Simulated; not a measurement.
System: Hf, space group Im-3m (No. 229).

Structure:
```yaml
crystal:
  lattice:
    - [-1.77394, 1.77394, 1.77394]
    - [1.77394, -1.77394, 1.77394]
    - [1.77394, 1.77394, -1.77394]
  atoms:
    - { symbol: Hf, position: [0.00000, 0.00000, 0.00000] }
```

Input of one of the runs behind the figure:
```
crystal:
  lattice:
    - [-1.7499659411, 1.7499659411, 1.7499659411]
    - [1.7499659411, -1.7499659411, 1.7499659411]
    - [1.7499659411, 1.7499659411, -1.7499659411]
  atoms:
    - { symbol: Hf, position: [0.0, 0.0, 0.0] }
hamiltonian:
  xc: pbe
  pseudopotentials:
    kind: paw
    paw:
      Hf: "pseudopotentials/Hf.paw"
basis:
  ecutwfc: 420
  fft_grid_basis: typed
kpoints:
  mp_grid: { grid: [14, 14, 14], shift: [0, 0, 0] }
magnetization:
  spin_polarized: false
scf:
  occupations: { method: fermi_dirac, width: 0.1 }
  lower_state_search: "off"
output:
  stress: true
```

Launched with:
```bash
dft run input.yaml --threads 1 --pin off --max-ram 3584MiB --backend cpu --events-out ev --progress --plain --runs-dir out
```

How it was computed, with an electronic-structure code: plane-wave DFT, scalar-relativistic PAW made under PBE with cores redone for the functional, no dispersion; the given relaxed cell is scaled uniformly, energy at zero smearing counts from the unscaled cell, pressure at the given Fermi-Dirac smearing is positive in compression. Level: PBE, no spin polarisation.

- wave cutoff: 420 eV
- smearing width: 0.1 eV
- k mesh: 14×14×14

V(given) is 22.33 Å³/atom.

What does the calculation give for the energy change per atom against V/V(given)? The V/V(given) takes the values 0.88, 0.92, 0.96, 1.00, 1.04, 1.08, 1.12.

A third-order Birch–Murnaghan fit gives V0 = 22.27 Å³/atom, B0 = 99.9 GPa and B′ = 3.3. The energy change per atom is 115 meV at V/V(given) 0.88 and 89 meV at 1.12; the lowest computed point is at V/V(given) 1.00 (0 meV).

| V/V(given) | energy change per atom (meV) |
| --- | --- |
| 0.88 | 115 |
| 0.92 | 47 |
| 0.96 | 10 |
| 1.00 | 0 |
| 1.04 | 12 |
| 1.08 | 42 |
| 1.12 | 89 |

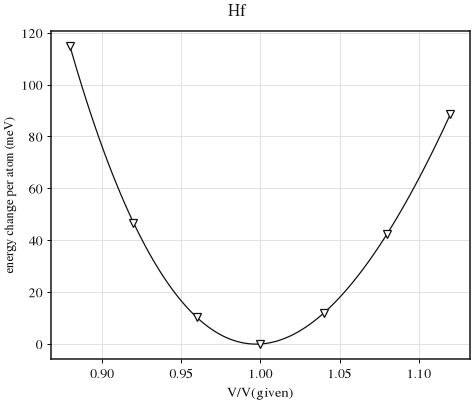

Cost: 7 timed runs behind this (PBE equation of state) took 3.1 to 4.9 s of wall time each (median 3.5 s), on one thread of Intel Xeon Platinum 8259CL (Skylake/Cascade Lake). The hosts were shared, so the times are rough. The program was a development build.
